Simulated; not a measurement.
System: Sc, space group Fm-3m (No. 225) (one of a set of cubic test structures, which need not be the stable phase).

One of the inputs:
```
crystal:
  lattice:
    - [0.0, 2.295520170005, 2.295520170005]
    - [2.295520170005, 0.0, 2.295520170005]
    - [2.295520170005, 2.295520170005, 0.0]
  atoms:
    - { symbol: Sc, position: [0, 0, 0] }
kpoints:
  mp_grid: { grid: [13, 13, 13] }
hamiltonian:
  xc: r2scan
  pseudopotentials: { kind: paw, source: dft }
scf:
  occupations: { method: fermi_dirac, width: 0.1 }
  convergence: { dr2_threshold: "1e-9 eV" }
  max_iter: 300
output:
  forces: true
  stress: true
basis:
  xc_grid: 2
```

Command:
```bash
dft run input.yaml --threads 1
```

Computed with a development build: equation of state of a cubic crystal from periodic Kohn-Sham density functional theory without spin, third-order Birch-Murnaghan fit to the free energies; pressure corrected for the finite basis. Level: r2SCAN.

| setting | value |
| --- | --- |
| structure type | fcc |
| atoms in cell | 1 |
| space group number | 225 |
| lattice centring | face-centred primitive |
| k mesh | 13×13×13 |
| occupation method | Fermi–Dirac |
| occupation width | 0.1 eV |
| wave cutoff | 610 eV |
| datasets | hand-made PAW |
| density tolerance | 1e−09 eV |
| bands | 10 |
| density cutoff ratio | 4 |
| search for lower states | default |
| xc grid level | 2 |

Predict the energy above the lowest point against volume. The volume takes the values 22.71, 23.45, 24.19, 24.93, 25.67 Å³/atom.

A third-order Birch–Murnaghan fit gives V0 = 25.17 Å³/atom, B0 = 52.8 GPa. The energy above the lowest point is 44.4 meV/atom at volume 22.71 Å³/atom and 1.3 meV/atom at 25.67 Å³/atom; the lowest computed point is at volume 24.93 Å³/atom (0.0 meV/atom), and no other minimum shows among the points.

| volume (Å³/atom) | energy above the lowest point (meV/atom) |
| --- | --- |
| 22.71 | 44.4 |
| 23.45 | 20.7 |
| 24.19 | 6.2 |
| 24.93 | 0.0 |
| 25.67 | 1.3 |

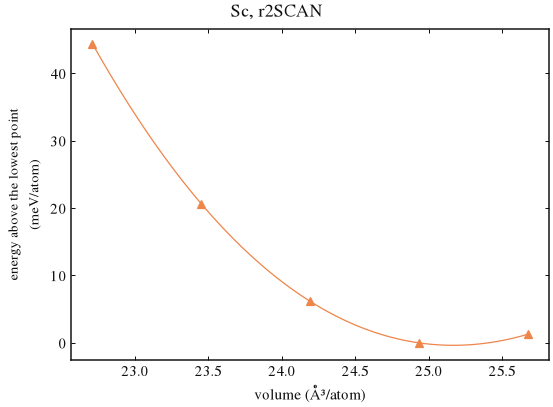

Keep in mind: cubic model structure, not the ambient form.
